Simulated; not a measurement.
# AlAs: the cost of one run

Method: DFT PBEsol, scalar-relativistic, plane waves, PAW.

That is the level of the relaxation; later steps name their own.

## (1) The system as given

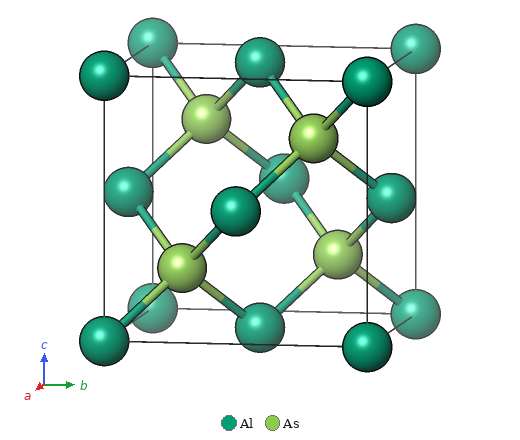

The starting structure, seen slightly off an axis (aluminium teal, arsenic green). Atoms on the faces are drawn again on the opposite ones. The cell drawn here is the conventional one.

As a file:

```cif
data_structure
_symmetry_space_group_name_H-M 'P 1'
_symmetry_Int_Tables_number 1
_cell_length_a 4.0028
_cell_length_b 4.0028
_cell_length_c 4.0028
_cell_angle_alpha 60.000
_cell_angle_beta 60.000
_cell_angle_gamma 60.000
_cell_volume 45.35
loop_
_atom_site_label
_atom_site_type_symbol
_atom_site_fract_x
_atom_site_fract_y
_atom_site_fract_z
_atom_site_occupancy
Al1 Al 0.00000 0.00000 0.00000 1
As1 As 0.25000 0.25000 0.25000 1
```

(A quick probe on a coarse mesh, which set the mesh and smearing, is not shown.)

## (3) The relaxation

input.yaml

```yaml
crystal:
  lattice:
    - [0.0, 2.8304, 2.8304]
    - [2.8304, 0.0, 2.8304]
    - [2.8304, 2.8304, 0.0]
  atoms:
    - { symbol: Al, position: [0.0, 0.0, 0.0] }
    - { symbol: As, position: [0.25, 0.25, 0.25] }
basis:
  ecutwfc: 420
kpoints:
  mp_grid: { grid: [8, 8, 8] }
hamiltonian:
  xc: pbesol
scf:
  occupations: { method: gaussian, width: 0.02 }
output:
  forces: true
  stress: true
  eigenvalues: true
relax:
  adjacent_minimum: "off"
  f_tol: 0.005
  max_steps: 80
  cell: { stress_tol: 0.05 }
```

Started as:

```
> dft run input.yaml --threads 1 --pin off --max-ram 2560MiB --backend cpu --events-out ev --progress --plain --runs-dir out
```

Q: Estimate wall time and peak memory on 1 thread of Intel Xeon at 2.70GHz, shared host.

About 13 s, with a peak of 0.34 GiB.
